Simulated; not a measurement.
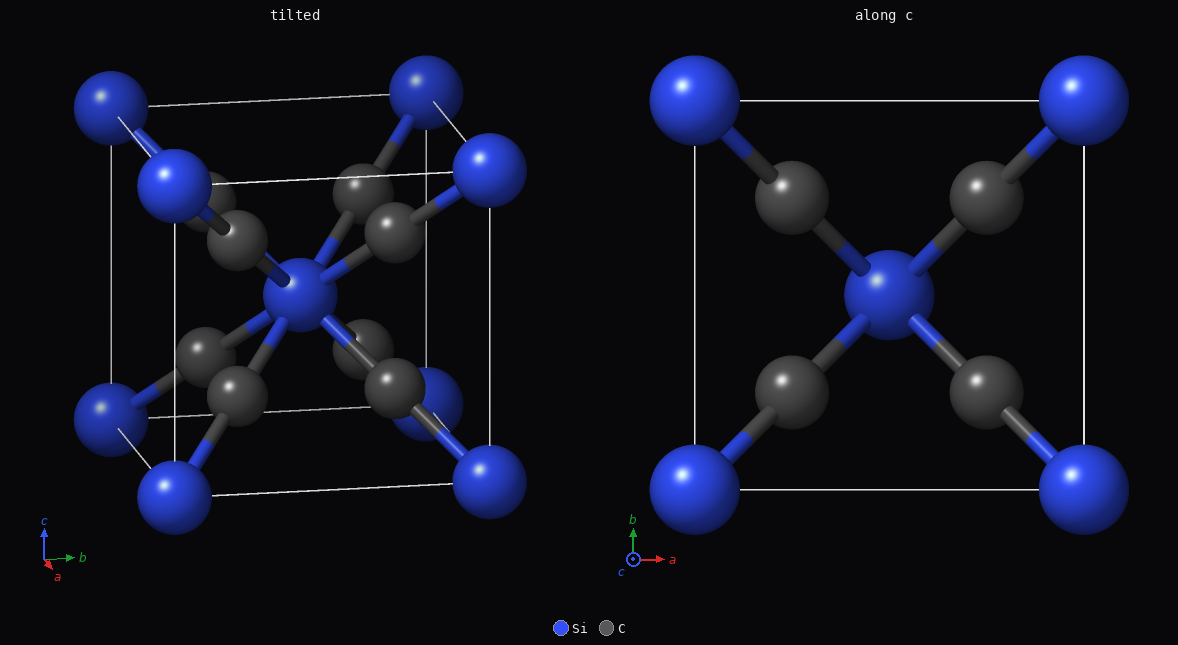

Crystal structure, ball-and-stick style, seen slightly off an axis and along the c axis. The conventional unit cell is outlined; an atom on or near a face, edge or corner is repeated at each equivalent position. Cell: a = 4.38 Å, b = 4.38 Å, c = 4.38 Å, α = 90.00°, β = 90.00°, γ = 90.00°.

The model was built from a structure type filled with these elements by a generator (whether the compound takes this form wasn't checked). Earlier steps of the study may have refined or changed the cell and positions. It went into a calculation with the program.

Q: Characterise what is shown.

A: The formula is SiC4. It belongs to space group Im-3m (No. 229) and has a body-centred cubic lattice. Atoms per cell: 10 (2 Si, 8 C). The neighbours of Si are eight C in a cubic arrangement at about 1.9 Å. C is coordinated by two Si in a linear arrangement at about 1.9 Å. The bonds build a three-dimensional framework.

Computational set-up: DFT PBE, scalar-relativistic, plane waves, PAW, an energy cutoff of 420 eV, k-points about 0.17 Å⁻¹ apart, Gaussian smearing of 0.1 eV, no spin polarisation.

Q: Is the electronic structure metallic or gapped?

A: No gap: in this calculation bands cross the Fermi level.

Q: What charge does Bader's analysis assign to each element?

A: Si +3.14 e; C -0.79 e.

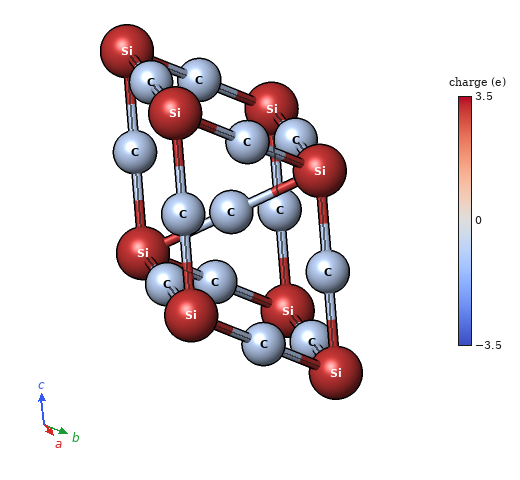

The atoms coloured by those charges. The run's cell of 5 atoms is drawn, so axes and origin can differ from the first picture.

Q: Are forces and stress small enough to call this relaxed?

A: Yes. All forces vanish to within 0.01 eV/Å. The pressure is 0.0 GPa, close to zero.

Run time: the PBE single point behind this (5 atoms in its input) took 18 s of wall time on one thread of AMD EPYC 9R45 (Zen 5), with a peak memory of 0.42 GiB. The command was `dft run input.yaml --threads 1 --pin off --max-ram 2048MiB --backend cpu --events-out ev --progress --plain --runs-dir out`. The host was shared, so the time is rough. The program was a development build.
